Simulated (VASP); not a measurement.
**Run report: LiH, band-structure calculation**

LiH (Immm, 2 atoms in the cell), computed with DFT, PBE, plane waves, PAW (VASP 6.6.1).

The structure was built on a prototype by a generator. The geometry comes from this level: r2SCAN (a point of a series of strains). It belongs to a series of runs on one base structure; here: shear_xy strain +0.5%.

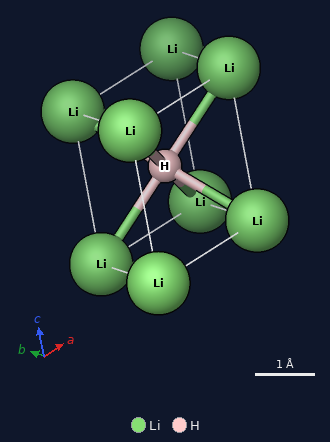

**Figure 1.** The structure as given in the input (ball-and-stick view of the reduced cell, seen slightly off an axis). An atom can appear more than once, as a periodic image.

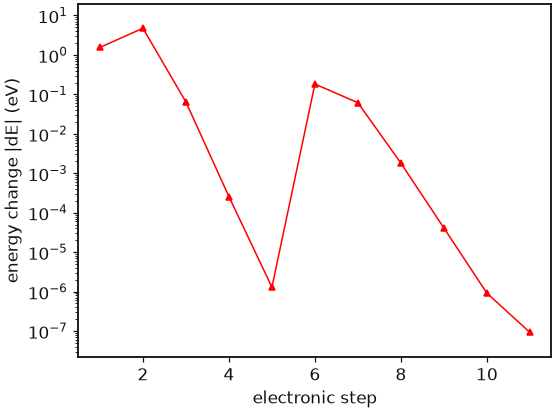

**Figure 2.** Convergence of the self-consistent field: energy change |dE| against the electronic step. It takes 11 electronic steps. The density is held fixed in the first few steps, and dE rises again when its update begins.

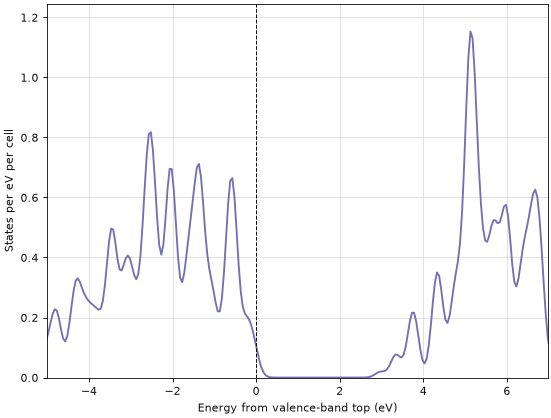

**Figure 3.** Density of states (the curve is built from the levels of the k mesh with Gaussians 0.3 eV wide, which also blur the band edges), with energies from the valence-band top. There is a gap of 2.98 eV on the k-point mesh. Small ripples come from the finite k-point mesh.

These pictures come from the run below.

INCAR
```
ENCUT = 520.000000
SIGMA = 0.020000
EDIFF = 1.00e-07
GGA = PE
PREC = Accurate
IBRION = -1
ISIF = 2
ISMEAR = -1
NBANDS = 9
NELM = 120
NSW = 0
LASPH = .TRUE.
LCHARG = .TRUE.
LELF = .TRUE.
LWAVE = .FALSE.
LREAL = .FALSE.
```

KPOINTS
```
KPOINTS created by Atomic Simulation Environment
0
Gamma
10 10 10
0 0 0
```

KPOINTS_OPT
```
special points
8
Reciprocal
0.0000000000 0.0000000000 0.0000000000 1
0.5000000000 0.0000000000 0.5000000000 1
0.6250000000 0.2500000000 0.6250000000 1
0.3750000000 0.3750000000 0.7500000000 1
0.5000000000 0.5000000000 0.5000000000 1
0.5000000000 0.2500000000 0.7500000000 1
-0.0013020000 0.4986980000 -0.5000000000 1
0.5000000000 0.5000000000 0.0000000000 1
```

POSCAR
```
Li H
 1.0000000000000000
     0.0050074871000000    2.0029948411000000    2.0029948411000000
     2.0029948411000000    0.0050074871000000    2.0029948411000000
     2.0080023281999999    2.0080023281999999    0.0000000000000000
 Li  H
   1   1
Cartesian
  0.0000000000000000  0.0000000000000000  0.0000000000000000
  2.0080023281999999  2.0080023281999999  2.0029948411000000
```

Command:
```bash
mpirun -np 1 vasp_std
```

OSZICAR
```
N       E                     dE             d eps       ncg     rms          rms(c)
DAV:   1    -0.155073753551E+01   -0.15507E+01   -0.14550E+03  3142   0.404E+02
DAV:   2    -0.630545700278E+01   -0.47547E+01   -0.47311E+01  4293   0.555E+01
DAV:   3    -0.636942772484E+01   -0.63971E-01   -0.63937E-01  3854   0.542E+00
DAV:   4    -0.636968398304E+01   -0.25626E-03   -0.25623E-03  4212   0.307E-01
DAV:   5    -0.636968527282E+01   -0.12898E-05   -0.12898E-05  3844   0.148E-02    0.287E+00
DAV:   6    -0.618655874125E+01    0.18313E+00   -0.14831E-01  3390   0.120E+00    0.144E+00
DAV:   7    -0.612524281079E+01    0.61316E-01   -0.19225E-01  3583   0.154E+00    0.220E-01
DAV:   8    -0.612704425812E+01   -0.18014E-02   -0.44442E-03  3610   0.432E-01    0.435E-02
DAV:   9    -0.612700339027E+01    0.40868E-04   -0.15722E-04  4020   0.486E-02    0.681E-03
DAV:  10    -0.612700247950E+01    0.91076E-06   -0.63823E-06  3505   0.181E-02    0.236E-03
DAV:  11    -0.612700238739E+01    0.92110E-07   -0.18480E-07  4527   0.199E-03
   1 F= -.61270024E+01 E0= -.61270024E+01  d E =-.105905E-13
       N       E                     dE             ncg
DAV:   1     0.356214268138E+03   -0.21377E+04      152
DAV:   2     0.313003307578E+03   -0.43211E+02      200
DAV:   3     0.312423160603E+03   -0.58015E+00      198
DAV:   4     0.312422512567E+03   -0.64804E-03      207
DAV:   5     0.312422511098E+03   -0.14694E-05      198
DAV:   6     0.312422511094E+03   -0.36853E-08      216
```

Parts of OUTCAR
```
k-points           NKPTS =    171   k-points in BZ     NKDIM =    171   number of bands    NBANDS=      9

   NELECT =       4.0000    total number of electrons

   dimension x,y,z NGX =    24 NGY =   24 NGZ =   24
   dimension x,y,z NGXF=    48 NGYF=   48 NGZF=   48

  energy-cutoff  :      520.00
  volume of cell :       16.07
      direct lattice vectors                 reciprocal lattice vectors
     0.005007487  2.002994841  2.002994841    -0.250251834  0.250251834  0.249626205
     2.002994841  0.005007487  2.002994841     0.250251834 -0.250251834  0.249626205
     2.008002328  2.008002328  0.000000000     0.249003695  0.249003695 -0.249626205

 k-points in reciprocal lattice and weights: KPOINTS created by Atomic Simulation Env
   0.00000000  0.00000000  0.00000000       0.001
   0.10000000 -0.00000000  0.00000000       0.004
   0.20000000 -0.00000000  0.00000000       0.004
   0.30000000  0.00000000  0.00000000       0.004
   0.40000000 -0.00000000  0.00000000       0.004
   0.50000000  0.00000000  0.00000000       0.002
   0.10000000  0.10000000  0.00000000       0.002
   0.20000000  0.10000000  0.00000000       0.004
   0.30000000  0.10000000  0.00000000       0.004
   0.40000000  0.10000000  0.00000000       0.004
   0.50000000  0.10000000  0.00000000       0.004
  -0.40000000  0.10000000  0.00000000       0.004
  -0.30000000  0.10000000  0.00000000       0.004
  -0.20000000  0.10000000  0.00000000       0.004
  -0.10000000  0.10000000  0.00000000       0.002
   0.20000000  0.20000000  0.00000000       0.002
   0.30000000  0.20000000  0.00000000       0.004
   0.40000000  0.20000000  0.00000000       0.004
   0.50000000  0.20000000  0.00000000       0.004
  -0.40000000  0.20000000  0.00000000       0.004
  -0.30000000  0.20000000  0.00000000       0.004
  -0.20000000  0.20000000  0.00000000       0.002
   0.30000000  0.30000000  0.00000000       0.002
   0.40000000  0.30000000  0.00000000       0.004
   0.50000000  0.30000000  0.00000000       0.004
  -0.40000000  0.30000000  0.00000000       0.004
  -0.30000000  0.30000000  0.00000000       0.002
   0.40000000  0.40000000  0.00000000       0.002
   0.50000000  0.40000000  0.00000000       0.004
  -0.40000000  0.40000000  0.00000000       0.002
   0.50000000  0.50000000  0.00000000       0.001
   0.00000000  0.00000000  0.10000000       0.004
   0.10000000 -0.00000000  0.10000000       0.004
   0.20000000 -0.00000000  0.10000000       0.008
   0.30000000  0.00000000  0.10000000       0.008
   0.40000000  0.00000000  0.10000000       0.008
   0.50000000 -0.00000000  0.10000000       0.008
  -0.40000000  0.00000000  0.10000000       0.008
  -0.30000000  0.00000000  0.10000000       0.008
  -0.20000000  0.00000000  0.10000000       0.008
  -0.10000000  0.00000000  0.10000000       0.008
   0.20000000  0.20000000  0.10000000       0.004
   0.30000000  0.20000000  0.10000000       0.008
   0.40000000  0.20000000  0.10000000       0.008
   0.50000000  0.20000000  0.10000000       0.008
  -0.40000000  0.20000000  0.10000000       0.008
  -0.30000000  0.20000000  0.10000000       0.008
  -0.20000000  0.20000000  0.10000000       0.008
  -0.10000000  0.20000000  0.10000000       0.004
   0.30000000  0.30000000  0.10000000       0.004
   0.40000000  0.30000000  0.10000000       0.008
   0.50000000  0.30000000  0.10000000       0.008
  -0.40000000  0.30000000  0.10000000       0.008
  -0.30000000  0.30000000  0.10000000       0.008
  -0.20000000  0.30000000  0.10000000       0.004
   0.40000000  0.40000000  0.10000000       0.004
   0.50000000  0.40000000  0.10000000       0.008
  -0.40000000  0.40000000  0.10000000       0.008
  -0.30000000  0.40000000  0.10000000       0.004
   0.50000000  0.50000000  0.10000000       0.004
  -0.40000000  0.50000000  0.10000000       0.004
   0.00000000  0.00000000  0.20000000       0.004
   0.10000000  0.00000000  0.20000000       0.008
   0.20000000 -0.00000000  0.20000000       0.004
   0.30000000 -0.00000000  0.20000000       0.008
   0.40000000  0.00000000  0.20000000       0.008
   0.50000000 -0.00000000  0.20000000       0.008
  -0.40000000  0.00000000  0.20000000       0.008
  -0.30000000  0.00000000  0.20000000       0.008
  -0.20000000  0.00000000  0.20000000       0.008
  -0.10000000  0.00000000  0.20000000       0.008
   0.10000000  0.10000000  0.20000000       0.002
   0.30000000  0.10000000  0.20000000       0.008
   0.40000000  0.10000000  0.20000000       0.008
   0.50000000  0.10000000  0.20000000       0.008
  -0.40000000  0.10000000  0.20000000       0.004
   0.30000000  0.30000000  0.20000000       0.004
   0.40000000  0.30000000  0.20000000       0.008
   0.50000000  0.30000000  0.20000000       0.008
  -0.40000000  0.30000000  0.20000000       0.008
  -0.30000000  0.30000000  0.20000000       0.008
  -0.20000000  0.30000000  0.20000000       0.008
  -0.10000000  0.30000000  0.20000000       0.004
   0.40000000  0.40000000  0.20000000       0.004
   0.50000000  0.40000000  0.20000000       0.008
  -0.40000000  0.40000000  0.20000000       0.008
  -0.30000000  0.40000000  0.20000000       0.008
  -0.20000000  0.40000000  0.20000000       0.004
   0.50000000  0.50000000  0.20000000       0.004
  -0.40000000  0.50000000  0.20000000       0.008
  -0.30000000  0.50000000  0.20000000       0.004
  -0.40000000 -0.40000000  0.20000000       0.002
  -0.00000000 -0.00000000  0.30000000       0.004
   0.10000000 -0.00000000  0.30000000       0.008
   0.20000000 -0.00000000  0.30000000       0.008
   0.30000000 -0.00000000  0.30000000       0.004
   0.40000000 -0.00000000  0.30000000       0.008
   0.50000000 -0.00000000  0.30000000       0.008
  -0.40000000  0.00000000  0.30000000       0.008
  -0.30000000 -0.00000000  0.30000000       0.008
  -0.20000000  0.00000000  0.30000000       0.008
  -0.10000000 -0.00000000  0.30000000       0.008
   0.10000000  0.10000000  0.30000000       0.004
   0.20000000  0.10000000  0.30000000       0.004
   0.40000000  0.10000000  0.30000000       0.008
   0.50000000  0.10000000  0.30000000       0.008
  -0.40000000  0.10000000  0.30000000       0.008
  -0.30000000  0.10000000  0.30000000       0.008
  -0.20000000  0.10000000  0.30000000       0.008
  -0.10000000  0.10000000  0.30000000       0.008
   0.40000000  0.40000000  0.30000000       0.004
   0.50000000  0.40000000  0.30000000       0.008
  -0.40000000  0.40000000  0.30000000       0.008
  -0.30000000  0.40000000  0.30000000       0.008
  -0.20000000  0.40000000  0.30000000       0.008
  -0.10000000  0.40000000  0.30000000       0.004
   0.50000000  0.50000000  0.30000000       0.004
  -0.40000000  0.50000000  0.30000000       0.008
  -0.30000000  0.50000000  0.30000000       0.008
  -0.20000000  0.50000000  0.30000000       0.004
  -0.40000000 -0.40000000  0.30000000       0.004
  -0.30000000 -0.40000000  0.30000000       0.004
   0.00000000  0.00000000  0.40000000       0.004
   0.10000000  0.00000000  0.40000000       0.008
   0.20000000 -0.00000000  0.40000000       0.008
   0.30000000  0.00000000  0.40000000       0.008
   0.40000000  0.00000000  0.40000000       0.004
   0.50000000 -0.00000000  0.40000000       0.008
  -0.40000000  0.00000000  0.40000000       0.008
  -0.30000000  0.00000000  0.40000000       0.008
  -0.20000000  0.00000000  0.40000000       0.008
  -0.10000000  0.00000000  0.40000000       0.008
   0.10000000  0.10000000  0.40000000       0.004
   0.20000000  0.10000000  0.40000000       0.008
   0.30000000  0.10000000  0.40000000       0.004
   0.50000000  0.10000000  0.40000000       0.008
  -0.40000000  0.10000000  0.40000000       0.008
  -0.30000000  0.10000000  0.40000000       0.008
  -0.20000000  0.10000000  0.40000000       0.008
  -0.10000000  0.10000000  0.40000000       0.008
   0.20000000  0.20000000  0.40000000       0.002
   0.50000000  0.20000000  0.40000000       0.008
  -0.40000000  0.20000000  0.40000000       0.008
  -0.30000000  0.20000000  0.40000000       0.004
   0.50000000  0.50000000  0.40000000       0.004
  -0.40000000  0.50000000  0.40000000       0.008
  -0.30000000  0.50000000  0.40000000       0.008
  -0.20000000  0.50000000  0.40000000       0.008
  -0.10000000  0.50000000  0.40000000       0.004
  -0.40000000 -0.40000000  0.40000000       0.004
  -0.30000000 -0.40000000  0.40000000       0.008
  -0.20000000 -0.40000000  0.40000000       0.004
  -0.30000000 -0.30000000  0.40000000       0.002
   0.00000000  0.00000000  0.50000000       0.002
   0.10000000  0.00000000  0.50000000       0.008
   0.20000000 -0.00000000  0.50000000       0.008
   0.30000000  0.00000000  0.50000000       0.008
   0.40000000 -0.00000000  0.50000000       0.008
   0.50000000 -0.00000000  0.50000000       0.002
   0.10000000  0.10000000  0.50000000       0.004
   0.20000000  0.10000000  0.50000000       0.008
   0.30000000  0.10000000  0.50000000       0.008
   0.40000000  0.10000000  0.50000000       0.004
  -0.40000000  0.10000000  0.50000000       0.004
  -0.30000000  0.10000000  0.50000000       0.008
  -0.20000000  0.10000000  0.50000000       0.008
  -0.10000000  0.10000000  0.50000000       0.004
   0.20000000  0.20000000  0.50000000       0.004
   0.30000000  0.20000000  0.50000000       0.004
  -0.30000000  0.20000000  0.50000000       0.004
  -0.20000000  0.20000000  0.50000000       0.004

 E-fermi :   0.6310

 k-point     1 :       0.0000    0.0000    0.0000
  band No.  band energies     occupation
      1     -44.1887      2.00000
      2      -5.3403      2.00000
      3      16.2198      0.00000
      4      17.9384      0.00000
      5      18.0096      0.00000
      6      18.0835      0.00000
      7      22.6400      0.00000
      8      22.7306      0.00000
      9      22.8200      0.00000

 k-point     2 :       0.1000   -0.0000    0.0000
  band No.  band energies     occupation
      1     -44.1844      2.00000
      2      -5.1625      2.00000
      3      14.7754      0.00000
      4      17.0257      0.00000
      5      17.5484      0.00000
      6      17.6385      0.00000
      7      22.1526      0.00000
      8      23.4878      0.00000
      9      23.6083      0.00000

 k-point     3 :       0.2000   -0.0000    0.0000
  band No.  band energies     occupation
      1     -44.1726      2.00000
      2      -4.6427      2.00000
      3      11.5249      0.00000
      4      15.7257      0.00000
      5      16.9221      0.00000
      6      17.0013      0.00000
      7      22.9852      0.00000
      8      23.3296      0.00000
      9      23.3611      0.00000

 k-point     4 :       0.3000    0.0000    0.0000
  band No.  band energies     occupation
      1     -44.1581      2.00000
      2      -3.8414      2.00000
      3       8.3641      0.00000
      4      14.6705      0.00000
      5      16.5471      0.00000
      6      16.6120      0.00000
      7      21.2452      0.00000
      8      21.2839      0.00000
      9      24.5411      0.00000

 k-point     5 :       0.4000   -0.0000    0.0000
  band No.  band energies     occupation
      1     -44.1463      2.00000
      2      -2.9594      2.00000
      3       5.9932      0.00000
      4      13.9829      0.00000
      5      16.4988      0.00000
      6      16.5477      0.00000
      7      19.7263      0.00000
      8      19.7805      0.00000
      9      26.3702      0.00000

 [... the levels of 165 k-points are left out ...]

 k-point   171 :      -0.2000    0.2000    0.5000
  band No.  band energies     occupation
      1     -44.1291      2.00000
      2      -0.5124      2.00000
      3       5.3240      0.00000
      4       6.1025      0.00000
      5      12.1692      0.00000
      6      17.4599      0.00000
      7      24.1946      0.00000
      8      24.8559      0.00000
      9      27.9687      0.00000

  Total       -0.0223632     -0.0223632     -0.0224279     -0.0243987      0.0000000      0.0000000
  in kB       -2.2293454     -2.2293454     -2.2358007     -2.4322581      0.0000000      0.0000000
  external PRESSURE =      -2.2314972 kB  Pullay stress =       0.0000000 kB

 POSITION                                       TOTAL-FORCE (eV/Angst)
 -----------------------------------------------------------------------------------
      0.00000      0.00000      0.00000         0.000000     -0.000000      0.000000
      2.00800      2.00800      2.00299        -0.000000      0.000000      0.000000
 -----------------------------------------------------------------------------------
    total drift:                                0.000000     -0.000000     -0.000000

  FREE ENERGIE OF THE ION-ELECTRON SYSTEM (eV)
  ---------------------------------------------------
  free  energy   TOTEN  =        -6.1270023874 eV

  energy  without entropy=       -6.1270023874  energy(sigma->0) =       -6.12700239
```

Results in brief

```tsv
quantity	value
outcome	converged
space group (tolerance 0.01 Å)	Immm (71)
electrons treated	4
free energy	−6.1270 eV
Fermi energy	0.631 eV
band gap	2.98 eV
pressure	−0.22 GPa
largest force (length of the vector)	under 0.001 eV/Å
hardware	1 CPU thread, shared host
wall time	12 s
peak memory	0.14 GiB
```

Hardware used: one MPI rank of Intel Xeon Platinum 8488C. The machine was shared with other jobs.
